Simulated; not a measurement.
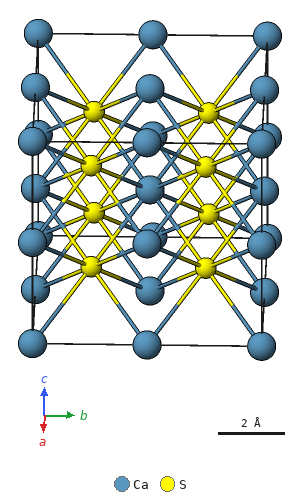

Starting frame of a dynamics run of a 16-atom cell of CaS (built on the CsCl type). A ball-and-stick model of the simulation cell, seen from a free direction. Bonds to atoms that aren't drawn are left out.

Level of theory: DFT, PBEsol, plane waves, PAW.

Input
```yaml
crystal:
  lattice:
    - [6.9537308301, 0.0, 0.0]
    - [0.0, 6.9537308301, 0.0]
    - [0.0, 0.0, 6.9537308301]
  atoms:
    - { symbol: Ca, position: [0.0, 0.0, 0.0] }
    - { symbol: S, position: [0.25, 0.25, 0.25] }
    - { symbol: Ca, position: [0.0, 0.0, 0.5] }
    - { symbol: S, position: [0.25, 0.25, 0.75] }
    - { symbol: Ca, position: [0.0, 0.5, 0.0] }
    - { symbol: S, position: [0.25, 0.75, 0.25] }
    - { symbol: Ca, position: [0.0, 0.5, 0.5] }
    - { symbol: S, position: [0.25, 0.75, 0.75] }
    - { symbol: Ca, position: [0.5, 0.0, 0.0] }
    - { symbol: S, position: [0.75, 0.25, 0.25] }
    - { symbol: Ca, position: [0.5, 0.0, 0.5] }
    - { symbol: S, position: [0.75, 0.25, 0.75] }
    - { symbol: Ca, position: [0.5, 0.5, 0.0] }
    - { symbol: S, position: [0.75, 0.75, 0.25] }
    - { symbol: Ca, position: [0.5, 0.5, 0.5] }
    - { symbol: S, position: [0.75, 0.75, 0.75] }
kpoints:
  mp_grid: { grid: [2, 2, 2] }
hamiltonian:
  xc: pbesol
scf:
  occupations: { method: fermi_dirac, width: 0.02 }
md:
  ensemble: npt_langevin
  temperature: 100
  timestep: 2.0
  n_steps: 30
  initial_velocities: maxwell_boltzmann
  seed: 2909
```

Command:
```bash
dft run input.yaml --threads 4 --pin off --max-ram 3686MiB --backend cpu --events-out ev --progress --plain --runs-dir out
```

Q: What does the trajectory do?

A: Over the second half the temperature averages 97 K (spread ±27 K). The potential energy in the second half lies on average 3.0 meV per atom above the first frame. The mean pressure there is 0.7 GPa. The volume ends −3.4 % from the start. Root-mean-square distances from the starting positions over the second half, with the common drift of all atoms taken out: S 0.10 Å, Ca 0.08 Å. The run lasts only 60 fs, too short to tell vibration from diffusion. The conserved quantity stays between −0.0053 and 0.0066 meV per atom of its start. A straight-line fit has a slope that amounts to +0.0076 meV per atom over 60 fs (under 0.1 % of the mean kinetic energy), and the ripple about it is under 0.1 % of the kinetic energy's fluctuation. With a drift under 2 % and a ripple under 7 %, the integration is accurate.

Along the run (each row but the first and the last is the mean over the interval that it begins):

| time (fs) | potential energy (meV/atom) | T (K) | p (GPa) |
| --- | --- | --- | --- |
| 0.0 | 0.0 | 94 | -1.6 |
| 10.0 | -0.4 | 84 | -1.0 |
| 20.0 | 0.7 | 70 | -0.3 |
| 30.0 | 2.6 | 69 | 0.4 |
| 40.0 | 3.6 | 86 | 0.7 |
| 50.0 | 3.1 | 126 | 1.0 |
| 60.0 | 2.1 | 142 | 1.1 |

The paths of the atoms, magnified 3 times:

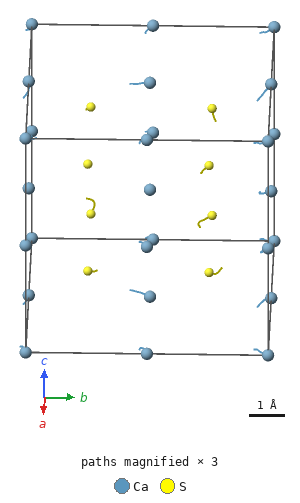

Cost: the PBEsol dynamics run behind this (16 atoms in its input) took 2.2 min of wall time on 4 threads of Intel Xeon at 2.5 GHz (Skylake/Cascade Lake), with a peak memory of 1.1 GiB. The host was shared, so the time is rough. The program was a development build.
